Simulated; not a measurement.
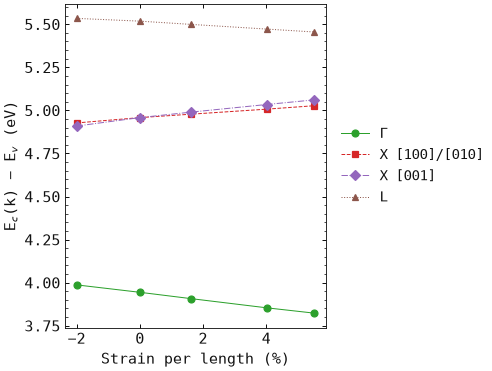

Lowest conduction level at each named k point, counted from the valence-band top at Γ. The names follow the standardised cell of this lattice; in reduced coordinates of the cell that was run, L is (0.5, 0.5, 0.5).

System: rocksalt KI, space group Fm-3m, 2 atoms in the primitive cell, relaxed with r2SCAN; unstrained, cubic a = 7.089 Å. The cell is strained along z with the other two lengths held; symmetry fixes the atoms. Points keep the names and reduced coordinates of the unstrained primitive cell. Level of theory: PBE, built-in PAW set, no spin polarisation, no spin-orbit coupling, 6×6×6 k mesh, 420 eV cutoff, Fermi-Dirac smearing of 0.02 eV.

> How does each level move from −2 % to +5.52 %?

Γ falls by 0.17 eV, X [100]/[010] rises by 0.10 eV, X [001] rises by 0.15 eV and L falls by 0.07 eV.

> How fast do the levels move with strain?

Straight lines through the points have slopes of −22 at Γ, +13 at X [100]/[010], +20 at X [001] and −11 at L (meV for each 1 % of strain).

> Which of these conduction levels is lowest, and does that change?

The lowest is the one at Γ, over the whole range, so among these points the gap stays direct.

The values:
| strain | Γ (eV) | X [100]/[010] (eV) | X [001] (eV) | L (eV) |
| --- | --- | --- | --- | --- |
| −2 % | 3.99 | 4.93 | 4.91 | 5.53 |
| 0 % | 3.94 | 4.96 | 4.96 | 5.52 |
| +1.63 % | 3.91 | 4.98 | 4.99 | 5.50 |
| +4.01 % | 3.85 | 5.01 | 5.03 | 5.47 |
| +5.52 % | 3.82 | 5.03 | 5.06 | 5.46 |

The strain splits the threefold valence top at Γ, and levels count from its highest part. Spin-orbit coupling is left out, which matters for I. LDA, GGA and most meta-GGA functionals understate gaps.

Run times: 5 timed runs behind this (PBE single point; inputs of 2 atoms) took 0.97 to 1.6 s of wall time each (median 1.2 s), on 2 to 4 threads of AMD EPYC (Zen 3) or Arm Neoverse V2 (where recorded). Launch command of the longest: `dft run input.yaml --threads 4 --pin off --max-ram 4608MiB --backend cpu --events-out ev --progress --plain --runs-dir out`. Some hosts were shared, so the times are rough. The program was a development build.
